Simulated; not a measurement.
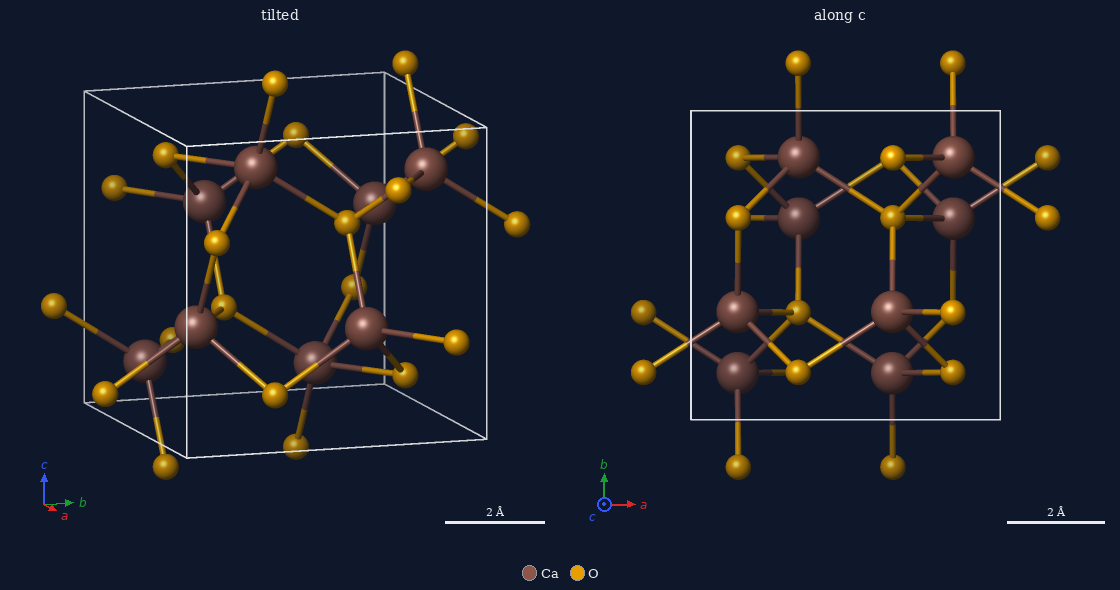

The structure above is drawn in ball-and-stick style and viewed slightly off an axis and along the c axis. The box is the conventional unit cell; atoms on or close to its faces, edges and corners are drawn wherever they repeat. A few atoms beyond the faces are included.

CaO, space group Pa-3 (No. 205), a = 6.42 Å, b = 6.42 Å, c = 6.42 Å, α = 90.00°, β = 90.00°, γ = 90.00°.

The numbers come from an electronic-structure code, DFT PBE, scalar-relativistic, plane waves, PAW, using plane-wave cutoff 420 eV, a 4×4×4 sampling of the Brillouin zone, Gaussian smearing of 0.02 eV, no spin polarisation.

Question: Predict the gap.

Answer: An insulator at this level, with a gap of 3.39 eV on the k-mesh (the true edges may lie between mesh points, so the gap can be somewhat smaller).

Origin of the cell: a structure type filled with these elements by a generator (whether the compound takes this form wasn't checked). Relaxation method: DFT PBE, scalar-relativistic, plane waves, PAW.

Time and hardware: the PBE cell relaxation behind this (16 atoms in its input) took 65 s of wall time on one thread of Arm Neoverse V1, with a peak memory of 0.54 GiB. The host was shared with other jobs. The program was a development build.
